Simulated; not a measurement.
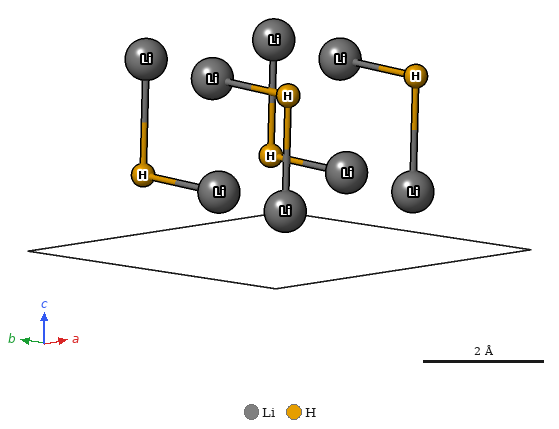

Normal modes of a free-standing layer of Li$_{2}$H (a generated structure), at the zone centre. The picture is a ball-and-stick view of the 2 × 1 repeat of the cell, outlined in the plane, without the vacuum, seen from a free direction.

These are results of DFT PBE, scalar-relativistic, plane waves, PAW, not measurements. (plane-wave cutoff 420 eV; k-point mesh 12 × 6 × 1; occupations fermi dirac; smearing width 0.15 eV; no spin polarisation)

The frequencies depend somewhat on the k-mesh and the smearing.

List the optical modes.

The calculation's cell holds 6 atoms, so there are 15 optical modes, in 15 levels. The optical modes span 2A_u + 3B_g + 4B_u + 6A_g. No level is unstable.

```tsv
level	symmetry	frequency (cm⁻¹)	activity
1	A_u	56	infrared-active
2	B_g	108	Raman-active
3	B_u	211	infrared-active
4	A_g	217	Raman-active
5	A_g	266	Raman-active
6	B_g	300	Raman-active
7	A_g	315	Raman-active
8	B_u	356	infrared-active
9	A_g	390	Raman-active
10	B_u	624	infrared-active
11	A_g	715	Raman-active
12	A_u	945	infrared-active
13	B_g	981	Raman-active
14	B_u	1038	infrared-active
15	A_g	1084	Raman-active
```

In this calculation the crystal has no gap, so free carriers would screen its infrared response.

The modes drawn as arrows, 6 of the levels:

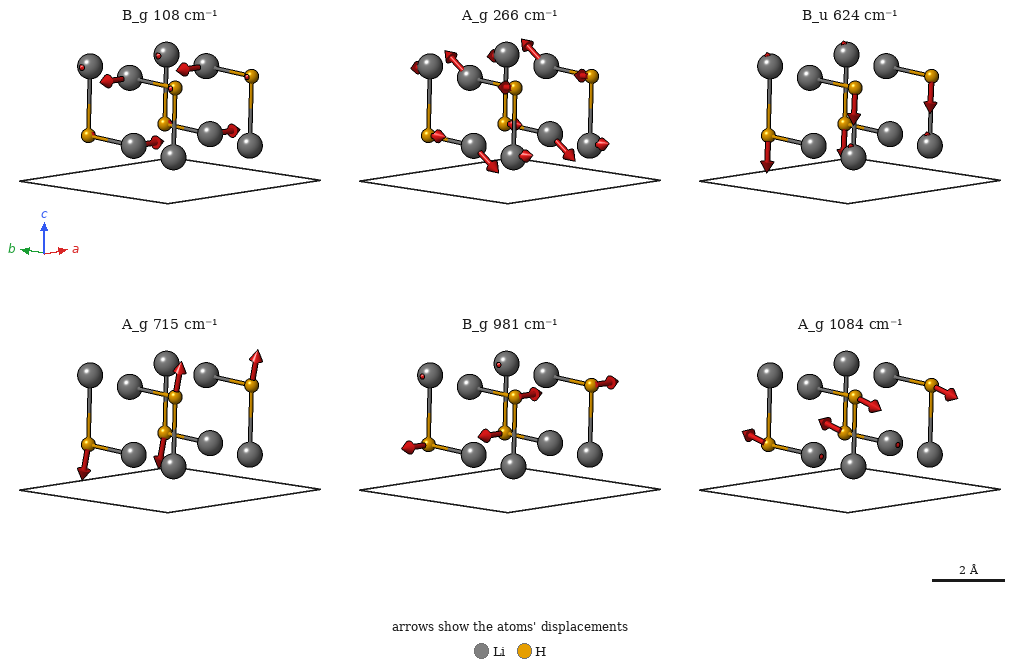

Timing: the PBE phonon run behind this needed 7.5 min (wall time) on one thread of Arm Neoverse N1, with a peak memory of 1.1 GiB. The command was `dft run input.yaml --threads 1 --pin off --max-ram 2048MiB --backend cpu --events-out ev --progress --plain --runs-dir out`. The host was shared, and the program was a development build.
